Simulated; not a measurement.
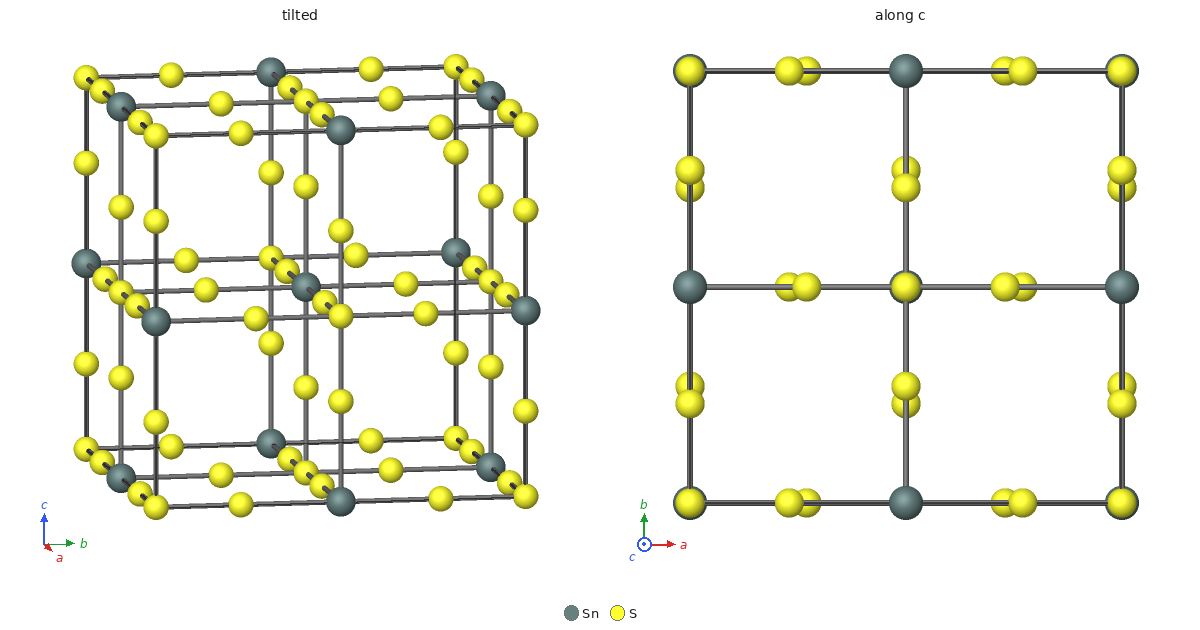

Shown here is a ball-and-stick view of the crystal, taken slightly off an axis and along the c axis. One conventional unit cell is framed, with atoms on its boundary repeated. Cell: a = 9.68 Å, b = 9.68 Å, c = 9.68 Å, α = 90.00°, β = 90.00°, γ = 90.00°.

Its origin is a random cell made by a generator, so it need not be a real form of the compound. Earlier steps of the study, as a rule a relaxation of our own, may have changed the cell and positions, so they can lie some per cent off the listed ones. A calculation with the program used it as input.

In words:

The structure is one of SnS7. The atoms follow space group Fm-3m (No. 225); the Bravais lattice is face-centred cubic. Content of the cell: 4 Sn, 28 S (Z = 4). About every Sn there are six S in an octahedral arrangement at about 2.6 Å. S takes two kinds of site: 24e with one Sn and one S in a nearly linear arrangement (about 2.6 Å to Sn, 2.2 Å to S); 4a with six S in an octahedral arrangement at about 2.2 Å. The bonds build a three-dimensional framework.

Theory: DFT PBE, scalar-relativistic, plane waves, PAW. Numerical settings: a kinetic-energy cutoff of 420 eV, k-points about 0.14 Å⁻¹ apart, Gaussian smearing of 0.1 eV, no spin polarisation.

Classify it as metallic or gapped, with the value.

No gap: in this calculation bands cross the Fermi level.

Predict the Bader charges.

Sn +1.29 e; S -0.27 to +0.36 e.

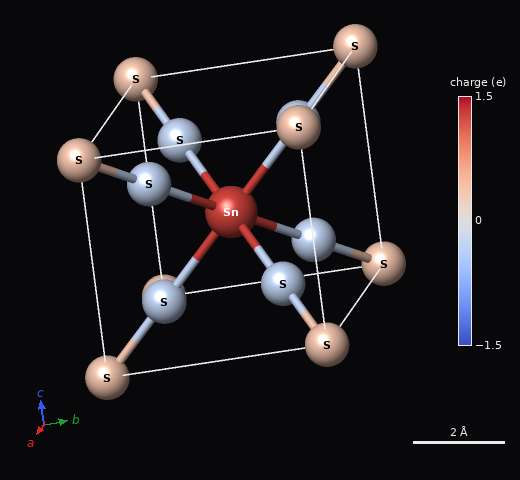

The atoms coloured by those charges. The run's cell of 8 atoms is drawn, so axes and origin can differ from the first picture.

Is this the optimised geometry for these settings?

Yes. All forces vanish to within 0.01 eV/Å. The pressure is 0.0 GPa, close to zero.

Timing: the PBE single point behind this (8 atoms in its input) took 55 s of wall time on one thread of AMD EPYC 9R45 (Zen 5), with a peak memory of 0.83 GiB. The command was `dft run input.yaml --threads 1 --pin off --max-ram 2560MiB --backend cpu --events-out ev --progress --plain --runs-dir out`. The host was shared with other jobs. The program was a development build.
